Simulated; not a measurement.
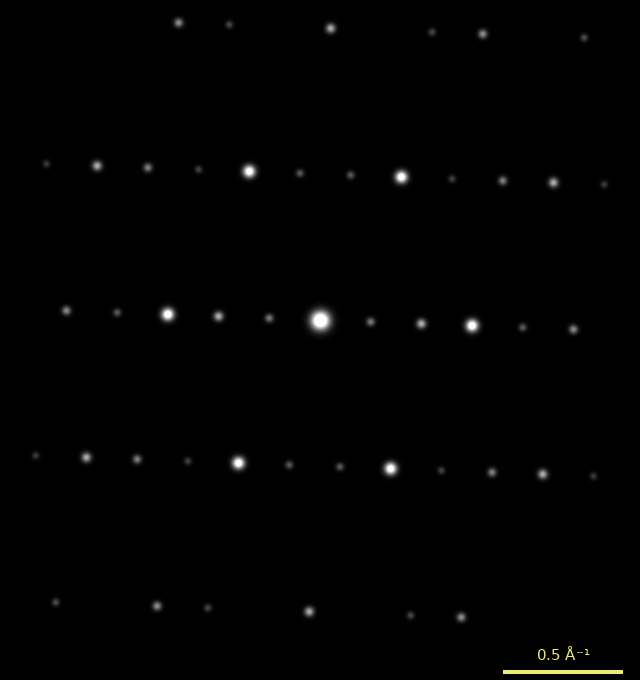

The pattern is a kinematic simulation for 80 kV electrons (no multiple scattering; isotropic B = 0.8 Å²).

Phase: EuPd2, space group I4/mmm (No. 139), a = 3.632 Å, c = 9.344 Å. Structure: the end point of a relaxation with DFT, PAW plane waves, pbe; the starting structure was generated, so it need not be a known form of this composition.

Measure the pattern against the scale bar and name the zone.

Answer. The spots form a centred rectangular net whose two shortest vectors correspond to d = 4.67 Å and 1.60 Å, 80.1° apart. They index as 0 0 2 and 1 -2 1 (weak), so the zone axis is [210] (or an equivalent direction of <210>).

List the strongest reflections.

Answer. Strongest reflections with d > 0.80 Å, one of each family (|F|² from tabulated Gaussian fits of the electron scattering factors, times a small damping for the curvature of the Ewald sphere):

```csv
hkl,d (Å),I (strongest = 100)
0 0 6,1.557,100
1 -2 3,1.440,91
0 0 4,2.336,15
1 -2 9,0.875,14
2 -4 0,0.812,14
0 0 10,0.934,6
```

Run time: the run behind this (6 atoms in its input) needed 8.2 min on 2 threads of Intel Xeon Platinum 8175M (Skylake/Cascade Lake). The command was `dft run input.yaml --threads 2 --pin off --max-ram 4096MiB --backend cpu --events-out ev --progress --plain --runs-dir out`. The host was shared with other jobs. The program was a development build.
